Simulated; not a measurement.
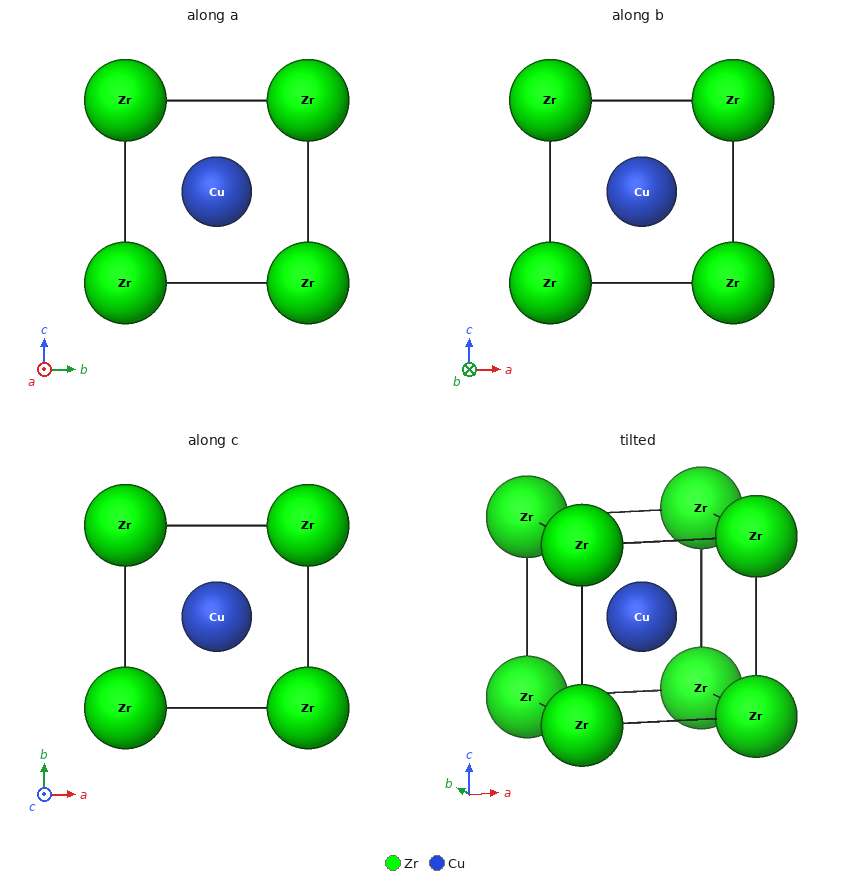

A spheres-only rendering, viewed along the a axis, along the b axis, along the c axis and slightly off an axis. The edges of the conventional unit cell are marked.

Lattice parameters: a = 3.276 Å, b = 3.276 Å, c = 3.276 Å, α = 90.00°, β = 90.00°, γ = 90.00°. Put a along x and b in the xy plane.

### Set out the cell and atoms as a POSCAR file.

```
Zr Cu
1.0
     3.276    0.000    0.000
     0.000    3.276    0.000
     0.000    0.000    3.276
Zr Cu
1 1
Direct
  0.0000 0.0000 0.0000
  0.5000 0.5000 0.5000
```

The initial geometry was a structure type filled with these elements by a generator (whether the compound takes this form wasn't checked). The cell was then strained or its atoms displaced on purpose. The program was used for an electronic-structure calculation on it.

Timing: the r2SCAN single point behind this (2 atoms in its input) took 2.4 s on 2 threads of Arm Neoverse V2, with a peak memory of 0.41 GiB. The host was shared, so the time is rough. The program was a development build.
